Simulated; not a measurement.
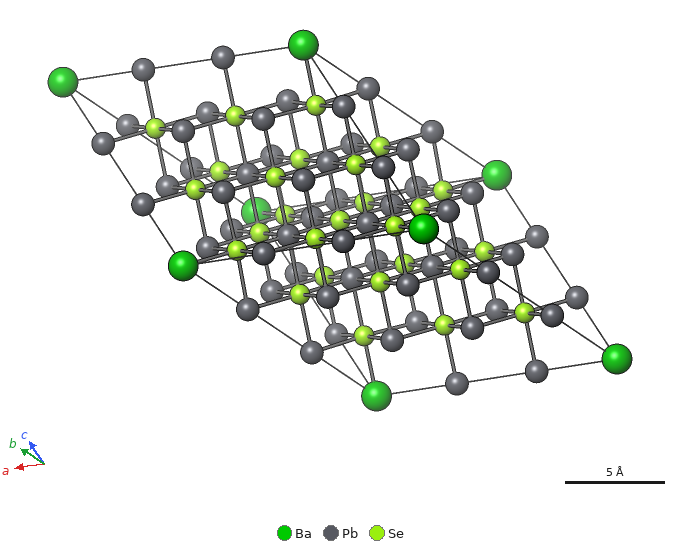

Fig. 1: The structure (ball-and-stick view of the cell of the calculation, seen at an oblique angle). Near neighbours in the crystal (not all of them lie inside the picture): Ba has 6 Se at 3.15 Å; Pb has 6 Se at 2.99 to 3.07 Å; Se has 6 Pb at 3.04 to 3.07 Å; Se has 1 Ba at 3.15 Å and 5 Pb at 2.99 to 3.07 Å.

# Run report: BaPb$_{26}$Se$_{27}$, field-gradient calculation (part 1 of 3)

System: BaPb$_{26}$Se$_{27}$ (defect cell, 54 atoms in the cell).
Method: DFT, r2SCAN, plane-wave PAW, default files, scalar-relativistic, no spin polarisation.

It belongs to a series of runs on one base structure; here: Ba on a Pb site, charge +0, r2SCAN at the relaxed positions.

## What the program printed
```
Ba, Pb: output.efg is read without spin–orbit coupling, which moves field gradients at and beside such atoms by some per cent and up to a factor of two; PAW files take it under magnetization.noncollinear and magnetization.spin_orbit
Engine: dft, x86_64-unknown-linux-gnu
Pseudopotentials: kind: paw
Pseudopotential: Ba, paw, valence charge 10, recommended cutoff 500 eV (meta_gga), Ba.paw
Pseudopotential: Pb, paw, valence charge 14, recommended cutoff 500 eV (meta_gga), Pb.paw
Pseudopotential: Se, paw, valence charge 16, recommended cutoff 500 eV (meta_gga), Se.paw
Functional definition: r2SCAN
  parameter k0 = 0.174
  parameter k1 = 0.065
  parameter a1 = 4.9479
  exchange = r2scan_x(k0 = k0, k1 = k1, a1 = a1)
  correlation = r2scan_c
Crystal: 54 atoms, lattice volume = 1548.227 Å³
Basis set: ecut = 500 eV, 39237 PW (Γ), exchange–correlation on 384×384×384 points (64 copies of the dense FFT grid, shifted against one another)
Bands: 484, of which v1, the nominal top of the filled ones, is band 403 counted from 1 (402 counted from 0)
Symmetry: 48 space group operations
Space group: Fm-3m (ITA 225), of the structure as read, at distance tolerance 1.2e-4 Å
k-points: 3 of 8
Non-local potential: Ba, projectors of the file, l = 0: 3, l = 1: 2, l = 2: 2, l = 3: 2
Non-local potential: Pb, projectors of the file, l = 0: 2, l = 1: 2, l = 2: 2, l = 3: 2
Non-local potential: Se, projectors of the file, l = 0: 2, l = 1: 2, l = 2: 3, l = 3: 1
PAW form: soft (Blöchl's): semilocal exchange-correlation on the pseudo side does not see the compensation charge
PAW frozen core: Ba, regenerated for the run's functional (the file was generated under x = pbe(κ = 0.804, μ = 0.2195149727645171), c = pbe(β = 0.06672455060314922))
PAW frozen core: Pb, regenerated for the run's functional (the file was generated under x = pbe(κ = 0.804, μ = 0.2195149727645171), c = pbe(β = 0.06672455060314922))
PAW frozen core: Se, regenerated for the run's functional (the file was generated under x = pbe(κ = 0.804, μ = 0.2195149727645171), c = pbe(β = 0.06672455060314922))
PAW one-centre angular grid: Ba, 302 points (default); XC on 160 Gauss nodes
PAW one-centre angular grid: Pb, 590 points (default); XC on 160 Gauss nodes
PAW one-centre angular grid: Se, 590 points (default); XC on 160 Gauss nodes
Initial density: superposition of atomic densities (neutral atoms: chi_scale 0, normalization atom), corrected by the library's trained network
Initial wavefunctions: pseudopotential atomic-orbital guess
Functional: x = r2scan, c = r2scan; τ floored in thin density (d = 2e-4 eV/Å³)
SCF iter   1: F=—  HF=-463855.495969 eV  |F-HF|=—  |Δ(HF+E_count)|=         —  Δρ=6.07e-3  dr2=6.52e-1  dr2_τ=1.03e-1  ethr=1.77e-3  ⟨swp⟩=6.0  Hψ=5538  notcnv=0  defer=32
preconditioner: auto → Resta (q_TF=auto, 2.447 Å⁻¹)  ε∞=3.1  [insulator: Δε(μ)=0.742 eV  Ē_g=15.211 eV  σ=0.010 eV  W_gap=1.00  n_scr=386 (ndim 8)  ℏωp=21.8 eV  f_vac=0.021  D(μ)=0.00/eV (n_scr^D=0)  ε∞_Penn≈3.1]
SCF iter   2: F=—  HF=-463855.568252 eV  |F-HF|=—  |Δ(HF+E_count)|=   7.23e-2  Δρ=2.51e-3  dr2=1.10e-1  dr2_τ=4.81e-3  ethr=8.10e-5  ⟨swp⟩=2.0  Hψ=2500  notcnv=0  defer=218
SCF iter   3: F=—  HF=-463855.558816 eV  |F-HF|=—  |Δ(HF+E_count)|=   9.44e-3  Δρ=7.32e-4  dr2=1.04e-2  dr2_τ=2.87e-4  ethr=1.36e-5  ⟨swp⟩=2.7  Hψ=2334  notcnv=0  defer=218
SCF iter   4: F=—  HF=-463855.560605 eV  |F-HF|=—  |Δ(HF+E_count)|=   1.79e-3  Δρ=3.28e-4  dr2=1.16e-3  dr2_τ=5.29e-5  ethr=1.30e-6  ⟨swp⟩=2.0  Hψ=2388  notcnv=0  defer=218
SCF iter   5: F=—  HF=-463855.561300 eV  |F-HF|=—  |Δ(HF+E_count)|=   6.94e-4  Δρ=8.78e-5  dr2=2.32e-4  dr2_τ=4.63e-6  ethr=1.44e-7  ⟨swp⟩=2.0  Hψ=2143  notcnv=0  defer=218
SCF iter   6: F=—  HF=-463855.561278 eV  |F-HF|=—  |Δ(HF+E_count)|=   2.18e-5  Δρ=3.05e-5  dr2=1.99e-5  dr2_τ=5.53e-7  ethr=2.88e-8  ⟨swp⟩=2.0  Hψ=2143  notcnv=0  defer=218
SCF iter   7: F=—  HF=-463855.561082 eV  |F-HF|=—  |Δ(HF+E_count)|=   1.96e-4  Δρ=6.23e-6  dr2=6.32e-7  dr2_τ=7.05e-8  ethr=2.47e-9  ⟨swp⟩=2.0  Hψ=2143  notcnv=0  defer=218
SCF iter   8: F=-463855.561082 eV  HF=-463855.561082 eV  |F-HF|=1.16e-8  |Δ(HF+E_count)|=   4.89e-7  Δρ=2.47e-6  dr2=9.48e-8  dr2_τ=3.26e-9  ethr=1.24e-11  ⟨swp⟩=13.7  Hψ=9145  notcnv=0
SCF 1 converged in 8 iterations: F = -463855.561082 eV  dr2 = 9.48e-8
  greatest PAW one-centre occupation: 1.000 electrons in one spin orbital (limit 2), on the Se atom at site 40 (counted from 0), in its partial waves of l = 2
```

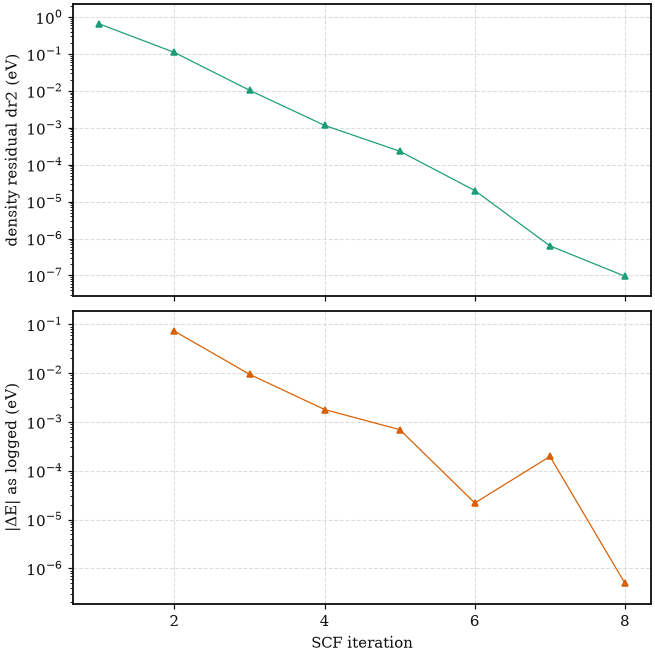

Fig. 2: Convergence of the self-consistent field: density residual dr2 and size of the energy change against the SCF iteration. The residual falls at every step.

```
SCF converged after 8 iterations
Free energy (F): -463855.561082 eV
Harris-Foulkes:  -463855.561082 eV  (|F-HF|=1.16e-8)
Internal energy: -463855.561082 eV  (E = F + TS)
E sigma→0 (E₀):  -463855.561082 eV
Fermi energy:    9.234071 eV
--- Per-component energies (eV) ---
  E_band       = -11982.483513
  E_kinetic    = 10852.305192
  E_local      = -94900.652705  (includes V_loc(G=0)·N_el)
  E_nonlocal   = -6904.087126
  E_hartree    = 44308.870306
  E_xc         = -8258.733658
  E_vxc        = -6809.029023  (∫ρ·V_xc dr)
  E_paw        = -328434.677819  (= ΣΔE_a)
  E_vpaw       = -3258.394468  (= ΣTr[D̂ρ^β])
  E_aug_tail   = -0.004920  (compensation charges beyond the density's cutoff)
  E_vtau       = 419.646687  (kinetic-family band-sum trace: ∫τ·v_τ [+ j·A + Jᵃ·Aᵃ] dr)
  E_ewald      = -80496.105034
  E_core_change = -22.475318  (= ΣΔE_core)
  E_smearing   = -0.000000  (= −TS)
  E_closure    = -0.000000  (closes the sum)
  Σ components = -463855.561082   (vs F -463855.561082, Δ=0.00e0)
--- Forces (eV/Å), atoms counted from 1 ---
  atom   1  Ba    -0.00000000     0.00000000     0.00000000
  atom   2  Pb     0.01600708     0.01600708     0.00000000
  atom   3  Pb    -0.01600708    -0.01600708     0.00000000
  atom   4  Pb     0.01600708    -0.00000000     0.01600708
  atom   5  Pb     0.00097162    -0.00097162    -0.00097162
  atom   6  Pb    -0.00000000    -0.01600708     0.01600708
  atom   7  Pb    -0.01600708     0.00000000    -0.01600708
  atom   8  Pb     0.00000000     0.01600708    -0.01600708
  atom   9  Pb    -0.00097162     0.00097162     0.00097162
  atom  10  Pb     0.00000000     0.01600708     0.01600708
  atom  11  Pb    -0.00097162     0.00097162    -0.00097162
  atom  12  Pb    -0.01600708     0.00000000     0.01600708
  atom  13  Pb    -0.00097162    -0.00097162     0.00097162
  atom  14  Pb     0.00097162     0.00097162     0.00097162
  atom  15  Pb    -0.00000000     0.00000000     0.00409203
  atom  16  Pb    -0.01600708     0.01600708     0.00000000
  atom  17  Pb    -0.00000000     0.00409203     0.00000000
  atom  18  Pb    -0.00409203    -0.00000000    -0.00000000
  atom  19  Pb    -0.00000000    -0.01600708    -0.01600708
  atom  20  Pb     0.01600708    -0.00000000    -0.01600708
  atom  21  Pb     0.00097162    -0.00097162     0.00097162
  atom  22  Pb     0.01600708    -0.01600708    -0.00000000
  atom  23  Pb     0.00409203     0.00000000    -0.00000000
  atom  24  Pb     0.00000000    -0.00409203    -0.00000000
  atom  25  Pb     0.00097162     0.00097162    -0.00097162
  atom  26  Pb    -0.00000000    -0.00000000    -0.00409203
  atom  27  Pb    -0.00097162    -0.00097162    -0.00097162
  atom  28  Se    -0.00272794    -0.00272794    -0.00272794
  atom  29  Se     0.00272794     0.00272794    -0.00272794
  atom  30  Se     0.00000000     0.00000000     0.02837906
  atom  31  Se     0.00272794    -0.00272794     0.00272794
  atom  32  Se     0.00000000    -0.00171886    -0.00171886
  atom  33  Se     0.00171886     0.00000000    -0.00171886
  atom  34  Se    -0.00000000     0.02837906    -0.00000000
  atom  35  Se     0.00171886    -0.00171886     0.00000000
  atom  36  Se    -0.02837906    -0.00000000    -0.00000000
  atom  37  Se    -0.00272794     0.00272794     0.00272794
  atom  38  Se    -0.00171886    -0.00000000    -0.00171886
  atom  39  Se    -0.00000000     0.00171886    -0.00171886
  atom  40  Se    -0.00171886    -0.00171886     0.00000000
  atom  41  Se     0.00000000    -0.00000000     0.00000000
  atom  42  Se     0.00171886     0.00171886    -0.00000000
  atom  43  Se     0.00000000    -0.00171886     0.00171886
  atom  44  Se     0.00171886     0.00000000     0.00171886
  atom  45  Se     0.00272794    -0.00272794    -0.00272794
  atom  46  Se     0.02837906     0.00000000    -0.00000000
  atom  47  Se    -0.00171886     0.00171886     0.00000000
  atom  48  Se     0.00000000    -0.02837906     0.00000000
  atom  49  Se    -0.00171886    -0.00000000     0.00171886
  atom  50  Se    -0.00000000     0.00171886     0.00171886
  atom  51  Se    -0.00272794     0.00272794    -0.00272794
  atom  52  Se    -0.00000000     0.00000000    -0.02837906
  atom  53  Se    -0.00272794    -0.00272794     0.00272794
  atom  54  Se     0.00272794     0.00272794     0.00272794
  max |Σ_I F_I| component: 3.86e-17 eV/Å
--- Stress (GPa, compression-positive) ---
        1.984449      -0.000000      -0.000000
        0.000000       1.984449      -0.000000
        0.000000      -0.000000       1.984449
  P = ⅓ Tr σ = 1.9844 GPa (19.844 kbar)
--- PAW observables at the nuclei: V_zz in 10²¹ V/m², potentials from the cell's mean, atoms counted from 1 ---
  atom   1  Ba V_zz =    -0.000000   η = 0.0000   by run symmetry: forbidden   C_q = -0.0000 MHz
            electrostatic potential = -9623.835054 V   contact ρ = 2064274.731652 e/Å³
  atom   2  Pb V_zz =    -0.631606   η = 0.4077   by run symmetry: allowed
            electrostatic potential = -17478.974328 V   contact ρ = 16525698.430648 e/Å³
  atom   3  Pb V_zz =    -0.631606   η = 0.4077   by run symmetry: allowed
            electrostatic potential = -17478.974328 V   contact ρ = 16525698.430648 e/Å³
  atom   4  Pb V_zz =    -0.631606   η = 0.4077   by run symmetry: allowed
            electrostatic potential = -17478.974328 V   contact ρ = 16525698.430648 e/Å³
  atom   5  Pb V_zz =    -0.006397   η = 0.0000   by run symmetry: allowed
            electrostatic potential = -17478.980882 V   contact ρ = 16525698.885116 e/Å³
  atom   6  Pb V_zz =    -0.631606   η = 0.4077   by run symmetry: allowed
            electrostatic potential = -17478.974328 V   contact ρ = 16525698.430648 e/Å³
  atom   7  Pb V_zz =    -0.631606   η = 0.4077   by run symmetry: allowed
            electrostatic potential = -17478.974328 V   contact ρ = 16525698.430648 e/Å³
  atom   8  Pb V_zz =    -0.631606   η = 0.4077   by run symmetry: allowed
            electrostatic potential = -17478.974328 V   contact ρ = 16525698.430648 e/Å³
  atom   9  Pb V_zz =    -0.006397   η = 0.0000   by run symmetry: allowed
            electrostatic potential = -17478.980882 V   contact ρ = 16525698.885116 e/Å³
  atom  10  Pb V_zz =    -0.631606   η = 0.4077   by run symmetry: allowed
            electrostatic potential = -17478.974328 V   contact ρ = 16525698.430648 e/Å³
  atom  11  Pb V_zz =    -0.006397   η = 0.0000   by run symmetry: allowed
            electrostatic potential = -17478.980882 V   contact ρ = 16525698.885116 e/Å³
  atom  12  Pb V_zz =    -0.631606   η = 0.4077   by run symmetry: allowed
            electrostatic potential = -17478.974328 V   contact ρ = 16525698.430648 e/Å³
  atom  13  Pb V_zz =    -0.006397   η = 0.0000   by run symmetry: allowed
            electrostatic potential = -17478.980882 V   contact ρ = 16525698.885116 e/Å³
  atom  14  Pb V_zz =    -0.006397   η = 0.0000   by run symmetry: allowed
            electrostatic potential = -17478.980882 V   contact ρ = 16525698.885116 e/Å³
  atom  15  Pb V_zz =    -3.428667   η = 0.0000   by run symmetry: allowed
            electrostatic potential = -17479.035985 V   contact ρ = 16525709.674873 e/Å³
  atom  16  Pb V_zz =    -0.631606   η = 0.4077   by run symmetry: allowed
            electrostatic potential = -17478.974328 V   contact ρ = 16525698.430648 e/Å³
  atom  17  Pb V_zz =    -3.428667   η = 0.0000   by run symmetry: allowed
            electrostatic potential = -17479.035985 V   contact ρ = 16525709.674873 e/Å³
  atom  18  Pb V_zz =    -3.428667   η = 0.0000   by run symmetry: allowed
            electrostatic potential = -17479.035985 V   contact ρ = 16525709.674873 e/Å³
  atom  19  Pb V_zz =    -0.631606   η = 0.4077   by run symmetry: allowed
            electrostatic potential = -17478.974328 V   contact ρ = 16525698.430648 e/Å³
  atom  20  Pb V_zz =    -0.631606   η = 0.4077   by run symmetry: allowed
            electrostatic potential = -17478.974328 V   contact ρ = 16525698.430648 e/Å³
  atom  21  Pb V_zz =    -0.006397   η = 0.0000   by run symmetry: allowed
            electrostatic potential = -17478.980882 V   contact ρ = 16525698.885116 e/Å³
  atom  22  Pb V_zz =    -0.631606   η = 0.4077   by run symmetry: allowed
            electrostatic potential = -17478.974328 V   contact ρ = 16525698.430648 e/Å³
  atom  23  Pb V_zz =    -3.428667   η = 0.0000   by run symmetry: allowed
            electrostatic potential = -17479.035985 V   contact ρ = 16525709.674873 e/Å³
  atom  24  Pb V_zz =    -3.428667   η = 0.0000   by run symmetry: allowed
            electrostatic potential = -17479.035985 V   contact ρ = 16525709.674873 e/Å³
  atom  25  Pb V_zz =    -0.006397   η = 0.0000   by run symmetry: allowed
            electrostatic potential = -17478.980882 V   contact ρ = 16525698.885116 e/Å³
  atom  26  Pb V_zz =    -3.428667   η = 0.0000   by run symmetry: allowed
            electrostatic potential = -17479.035985 V   contact ρ = 16525709.674873 e/Å³
  atom  27  Pb V_zz =    -0.006397   η = 0.0000   by run symmetry: allowed
            electrostatic potential = -17478.980882 V   contact ρ = 16525698.885116 e/Å³
  atom  28  Se V_zz =    -0.062120   η = 0.0000   by run symmetry: allowed
            electrostatic potential = -4713.396992 V   contact ρ = 262660.520373 e/Å³
  atom  29  Se V_zz =    -0.062120   η = 0.0000   by run symmetry: allowed
            electrostatic potential = -4713.396992 V   contact ρ = 262660.520373 e/Å³
  atom  30  Se V_zz =    -8.790091   η = 0.0000   by run symmetry: allowed
            electrostatic potential = -4713.502843 V   contact ρ = 262658.619567 e/Å³
  atom  31  Se V_zz =    -0.062120   η = 0.0000   by run symmetry: allowed
            electrostatic potential = -4713.396992 V   contact ρ = 262660.520373 e/Å³
  atom  32  Se V_zz =    -0.563617   η = 0.5231   by run symmetry: allowed
            electrostatic potential = -4713.398998 V   contact ρ = 262660.385507 e/Å³
  atom  33  Se V_zz =    -0.563617   η = 0.5231   by run symmetry: allowed
            electrostatic potential = -4713.398998 V   contact ρ = 262660.385507 e/Å³
  atom  34  Se V_zz =    -8.790091   η = 0.0000   by run symmetry: allowed
            electrostatic potential = -4713.502843 V   contact ρ = 262658.619567 e/Å³
  atom  35  Se V_zz =    -0.563617   η = 0.5231   by run symmetry: allowed
            electrostatic potential = -4713.398998 V   contact ρ = 262660.385507 e/Å³
  atom  36  Se V_zz =    -8.790091   η = 0.0000   by run symmetry: allowed
            electrostatic potential = -4713.502843 V   contact ρ = 262658.619567 e/Å³
  atom  37  Se V_zz =    -0.062120   η = 0.0000   by run symmetry: allowed
            electrostatic potential = -4713.396992 V   contact ρ = 262660.520373 e/Å³
  atom  38  Se V_zz =    -0.563617   η = 0.5231   by run symmetry: allowed
            electrostatic potential = -4713.398998 V   contact ρ = 262660.385507 e/Å³
  atom  39  Se V_zz =    -0.563617   η = 0.5231   by run symmetry: allowed
            electrostatic potential = -4713.398998 V   contact ρ = 262660.385507 e/Å³
  atom  40  Se V_zz =    -0.563617   η = 0.5231   by run symmetry: allowed
            electrostatic potential = -4713.398998 V   contact ρ = 262660.385507 e/Å³
  atom  41  Se V_zz =    -0.000000   η = 0.0000   by run symmetry: forbidden
            electrostatic potential = -4713.493629 V   contact ρ = 262660.712239 e/Å³
  atom  42  Se V_zz =    -0.563617   η = 0.5231   by run symmetry: allowed
            electrostatic potential = -4713.398998 V   contact ρ = 262660.385507 e/Å³
  atom  43  Se V_zz =    -0.563617   η = 0.5231   by run symmetry: allowed
            electrostatic potential = -4713.398998 V   contact ρ = 262660.385507 e/Å³
  atom  44  Se V_zz =    -0.563617   η = 0.5231   by run symmetry: allowed
            electrostatic potential = -4713.398998 V   contact ρ = 262660.385507 e/Å³
  atom  45  Se V_zz =    -0.062120   η = 0.0000   by run symmetry: allowed
            electrostatic potential = -4713.396992 V   contact ρ = 262660.520373 e/Å³
  atom  46  Se V_zz =    -8.790091   η = 0.0000   by run symmetry: allowed
            electrostatic potential = -4713.502843 V   contact ρ = 262658.619567 e/Å³
  atom  47  Se V_zz =    -0.563617   η = 0.5231   by run symmetry: allowed
            electrostatic potential = -4713.398998 V   contact ρ = 262660.385507 e/Å³
  atom  48  Se V_zz =    -8.790091   η = 0.0000   by run symmetry: allowed
            electrostatic potential = -4713.502843 V   contact ρ = 262658.619567 e/Å³
  atom  49  Se V_zz =    -0.563617   η = 0.5231   by run symmetry: allowed
            electrostatic potential = -4713.398998 V   contact ρ = 262660.385507 e/Å³
  atom  50  Se V_zz =    -0.563617   η = 0.5231   by run symmetry: allowed
            electrostatic potential = -4713.398998 V   contact ρ = 262660.385507 e/Å³
  atom  51  Se V_zz =    -0.062120   η = 0.0000   by run symmetry: allowed
            electrostatic potential = -4713.396992 V   contact ρ = 262660.520373 e/Å³
  atom  52  Se V_zz =    -8.790091   η = 0.0000   by run symmetry: allowed
            electrostatic potential = -4713.502843 V   contact ρ = 262658.619567 e/Å³
  atom  53  Se V_zz =    -0.062120   η = 0.0000   by run symmetry: allowed
            electrostatic potential = -4713.396992 V   contact ρ = 262660.520373 e/Å³
  atom  54  Se V_zz =    -0.062120   η = 0.0000   by run symmetry: allowed
            electrostatic potential = -4713.396992 V   contact ρ = 262660.520373 e/Å³
--- Band table (eV) ---
```

Time and hardware: the run behind this (54 atoms in its input) needed 2 min on 4 threads of Intel Xeon Platinum 8375C (Ice Lake), with a peak memory of 7.8 GiB. Launch command: `dft run input.yaml --threads 4 --pin off --max-ram 10240MiB --backend cpu --events-out ev --progress --plain --runs-dir out`. The host was shared, and the program was a development build.
